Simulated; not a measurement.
# SnS: what the fields show

Input

```
crystal:
  lattice:
    - [0.0, 2.7874226115, 2.7874226115]
    - [2.7874226115, 0.0, 2.7874226115]
    - [2.7874226115, 2.7874226115, 0.0]
  atoms:
    - { symbol: Sn, position: [0.0, 0.0, 0.0] }
    - { symbol: S, position: [0.5, 0.5, 0.5] }
kpoints:
  mp_grid: { grid: [8, 8, 8] }
  band_path:
    path:
      - [0.0, 0.0, 0.0]
      - [0.5, 0.0, 0.5]
      - [0.625, 0.25, 0.625]
      - [0.375, 0.375, 0.75]
      - [0.5, 0.5, 0.5]
      - [0.5, 0.25, 0.75]
      - [0.5, 0.475, 0.525]
      - [-0.077799, -0.077637, -0.498291]
      - [-0.082438, -0.0507, 0.473755]
    npoints: 1
hamiltonian:
  xc: r2scan
scf:
  occupations: { method: fermi_dirac, width: 0.02 }
  n_extra_bands: 8
magnetization:
  noncollinear: true
  spin_orbit: true
output:
  forces: true
  stress: true
  eigenvalues: true
  write_density: true
  write_potential: true
  elf: true
  volumetric_format: npy
```

Below, planes, directions and counts refer to the conventional cell (a = 5.57 Å, b = 5.57 Å, c = 5.57 Å, α = 90.00°, β = 90.00°, γ = 90.00°).

Space group Fm-3m; started from the rocksalt prototype, which need not be the ambient phase; changed on purpose from its base cell (hydrostatic strain -4.0%); computed pressure about 9 GPa in this cell.

All numbers below come from an electronic-structure code, DFT, r2SCAN with spin-orbit coupling, plane waves, PAW.

The density is the valence pseudo-density of a PAW calculation; it isn't the true density close to the nuclei.

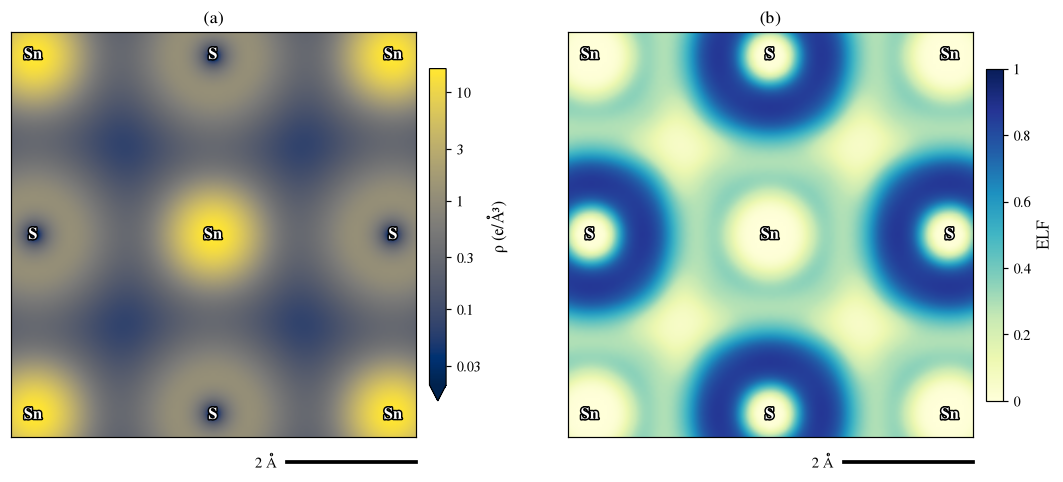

Figure 1. (a) valence charge density (pseudo); (b) ELF on the (010) plane of the conventional cell.

> What does the map show?

- The section cuts through Sn and S sites.
- Sn–S (2.79 Å): ρ is about 0.3 e/Å³ halfway; the ELF peaks at about 0.85 in the valence shell of S, 0.8 Å from its nucleus, and drops to about 0.30 between the two atoms.
- Between the atoms the lowest density in this plane is 0.07 e/Å³.

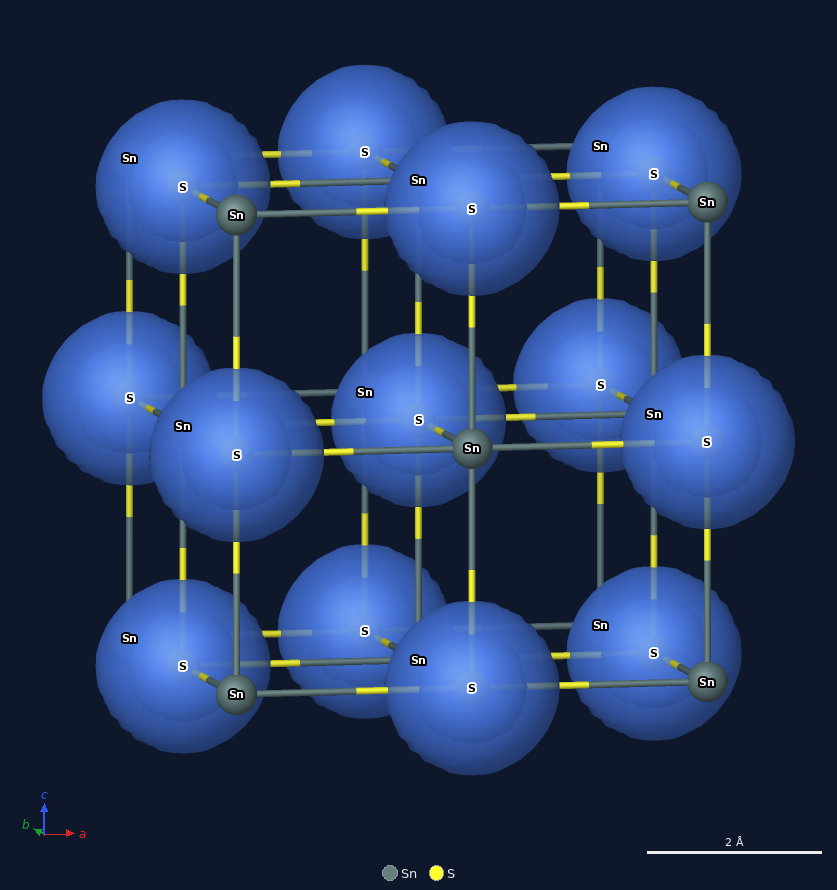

Figure 2. Isosurface of the ELF at 0.8 (blue), seen slightly off an axis. Core shells and regions of very low density are left out. Sticks mark near contacts.

> Describe the localisation domains.

The surface consists of four regions wrapped around S (the valence shell of each), counted in one cell of 8 atoms. Regions shared between cells count once.

Timing: the run behind this (2 atoms in its input) needed 5.4 s on one NVIDIA H100 GPU, with 2 threads of AMD EPYC 7R13 (Zen 3). The host was shared, and the program was a development build.
